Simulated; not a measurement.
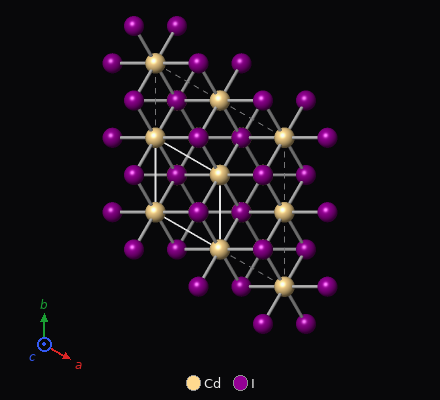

The structure, seen along [001]; the drawing may span several cells.

Structure (in its standard cell), the end point of a relaxation (final pressure about 2 GPa) with DFT, PAW plane waves, pbe, spin-orbit; the starting structure was generated, so it need not be a known form of this composition:

```cif
data_structure
_symmetry_space_group_name_H-M 'P 1'
_symmetry_Int_Tables_number 1
_cell_length_a 4.3020
_cell_length_b 4.3020
_cell_length_c 19.5098
_cell_angle_alpha 90.000
_cell_angle_beta 90.000
_cell_angle_gamma 120.000
_cell_volume 312.70
loop_
_atom_site_label
_atom_site_type_symbol
_atom_site_fract_x
_atom_site_fract_y
_atom_site_fract_z
_atom_site_occupancy
Cd1 Cd 0.00000 0.00000 0.00000 1
I1 I 0.33333 0.66667 0.91378 1
I2 I 0.00000 0.00000 0.75288 1
Cd2 Cd 0.66667 0.33333 0.33333 1
I3 I 0.00000 0.00000 0.24712 1
I4 I 0.66667 0.33333 0.08622 1
Cd3 Cd 0.33333 0.66667 0.66667 1
I5 I 0.66667 0.33333 0.58045 1
I6 I 0.33333 0.66667 0.41955 1
```

Q: Predict the [001] zone-axis pattern (200 kV, kinematic, B = 0.5 Å²).

A: The spots form a hexagonal net with both shortest vectors at d = 2.15 Å, 60.0° apart. They are 2 -1 0 and 1 1 0. The pattern has symmetry 6mm. The lattice centring (R) removes all reflections that break −h + k + l = 3n.

Strongest reflections with d > 0.80 Å, one of each family (|F|² from tabulated Gaussian fits of the electron scattering factors, times a small damping for the curvature of the Ewald sphere):

```tsv
hkl	d (Å)	I (strongest = 100)
2 -1 0	2.151	100
3 0 0	1.242	29
4 -2 0	1.075	19
5 -1 0	0.813	8
```

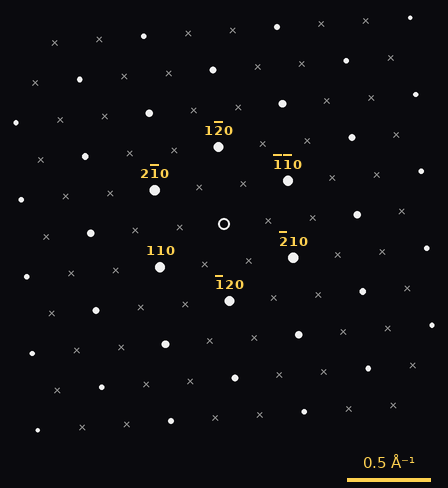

Calculated pattern, seen from the source side with [001] pointing towards the source; crosses mark the places of extinct reflections.

Timing: the run behind this (3 atoms in its input) took 2.8 min of wall time on 2 threads of Arm Neoverse N1, with a peak memory of 0.8 GiB. Command: `dft run input.yaml --threads 2 --pin off --max-ram 2560MiB --backend cpu --events-out ev --progress --plain --runs-dir out`. The host was shared with other jobs. The program was a development build.
